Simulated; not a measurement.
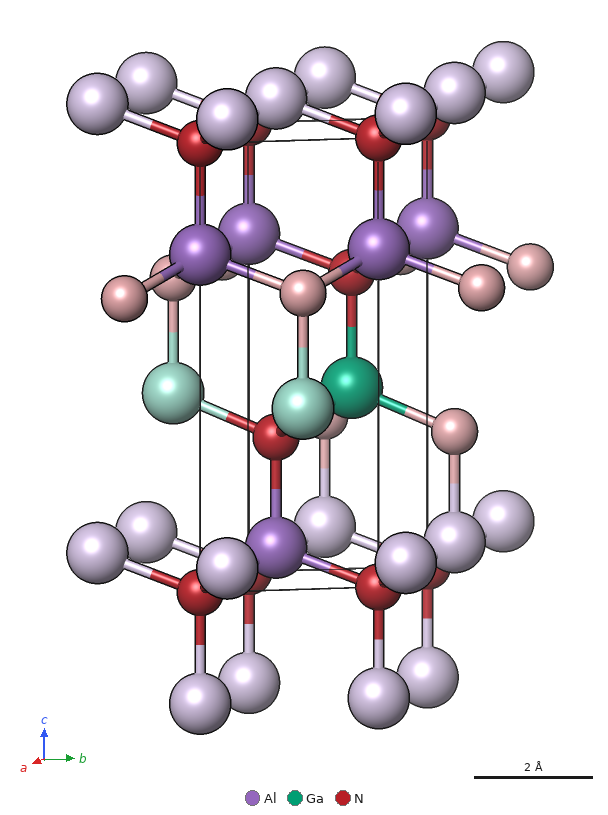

Shown here is a ball-and-stick view of the crystal, taken slightly off an axis. One conventional unit cell is framed, with atoms on its boundary repeated. Neighbours across the faces are drawn wherever a bond reaches them, in fainter colours. Cell: a = 3.15 Å, b = 3.15 Å, c = 7.71 Å, α = 90.00°, β = 90.00°, γ = 120.00°.

The starting point was a structure type filled with these elements by a generator (whether the compound takes this form wasn't checked). Earlier steps of the study may have refined or changed the cell and positions. It was run through an electronic-structure code as a DFT input.

> What structure is drawn here?

The stoichiometry is Al$_{2}$GaN$_{3}$. The lattice is primitive hexagonal and the space group P3m1 (No. 156). In the cell are 2 Al, 1 Ga, 3 N, which makes 1 formula unit. Each Al atom is coordinated by four N in a tetrahedral arrangement at about 1.9 Å. Each Ga has four N in a tetrahedral arrangement at about 1.9 Å. N takes three kinds of site: 1b with three Al and one Ga in a tetrahedral arrangement (about 1.9 Å to Al, 2.0 Å to Ga); 1c with three Ga and one Al in a tetrahedral arrangement (about 1.9 Å to Ga, 1.9 Å to Al); 1a with four Al in a tetrahedral arrangement at about 1.9 Å. The bonds build a three-dimensional framework.

Computational set-up: unnamed code, DFT PBE, scalar-relativistic, plane waves, PAW, plane-wave cutoff 420 eV, k-point mesh 12×12×4, Gaussian smearing of 0.02 eV, no spin polarisation.

> Classify it as metallic or gapped, with the value.

A semiconductor at this level, with a gap of 2.82 eV, direct.

> What are the atomic charges by Bader's partition?

Al +2.42 e; Ga +1.54 e; N -2.41 to -1.77 e.

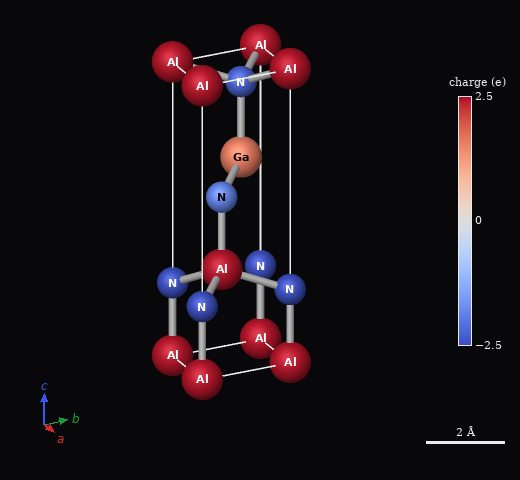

The atoms coloured by those charges. The run's cell of 6 atoms is drawn, so axes and origin can differ from the first picture.

> Are forces and stress small enough to call this relaxed?

Yes. All forces vanish to within 0.01 eV/Å. The pressure is 0.0 GPa, close to zero.

Run time: the PBE single point behind this (6 atoms in its input) needed 2.3 min of wall time on one thread of Arm Neoverse V1, with a peak memory of 0.49 GiB. Command: `dft run input.yaml --threads 1 --pin off --max-ram 2560MiB --backend cpu --events-out ev --progress --plain --runs-dir out`. The host was shared, and the program was a development build.
